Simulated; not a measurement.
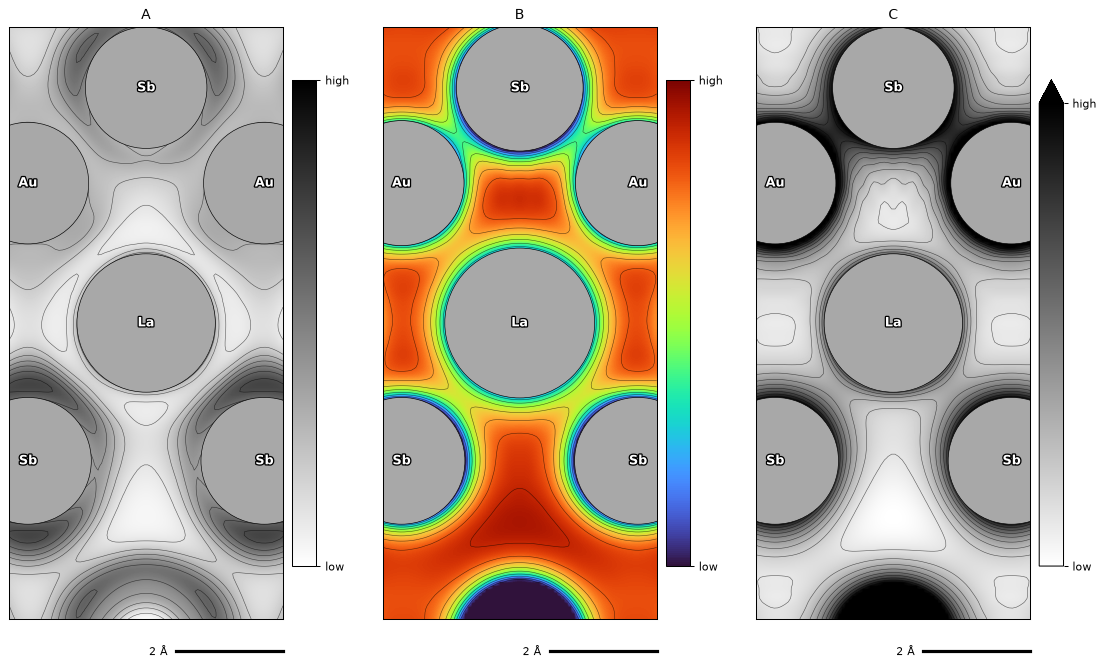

LaSb₂Au: 3 fields on the (100) plane of the conventional cell, with unlabelled colour scales. Grey discs cover the atomic cores.

Space group P4/nmm; a generated structure, not necessarily the stable one; built by placing these elements on a known structure type.

Method: DFT PBEsol, scalar-relativistic, plane waves, PAW.

Q: Which field does each panel show? The fields are: electron localisation function, electrostatic potential energy of an electron and valence pseudo-density.

A: Panel A: electron localisation function. Panel B: electrostatic potential energy of an electron (low next to the atoms, rising into the space between them). Panel C: valence pseudo-density. From the grid: Sb–Au (2.84 Å): ρ is about 0.33 e/Å³ halfway; the ELF is about 0.35 at the midpoint (no localised pair shows between them). La–Au (3.42 Å): the density is about 0.13 e/Å³ at the midpoint; the ELF is about 0.15 at the midpoint (no shared electron pair shows on this line).

Run time: the PBEsol cell relaxation behind this (8 atoms in its input) took 33 s of wall time on 8 threads of Arm Neoverse V2, with a peak memory of 1.2 GiB. The host was shared with other jobs. The program was a development build.
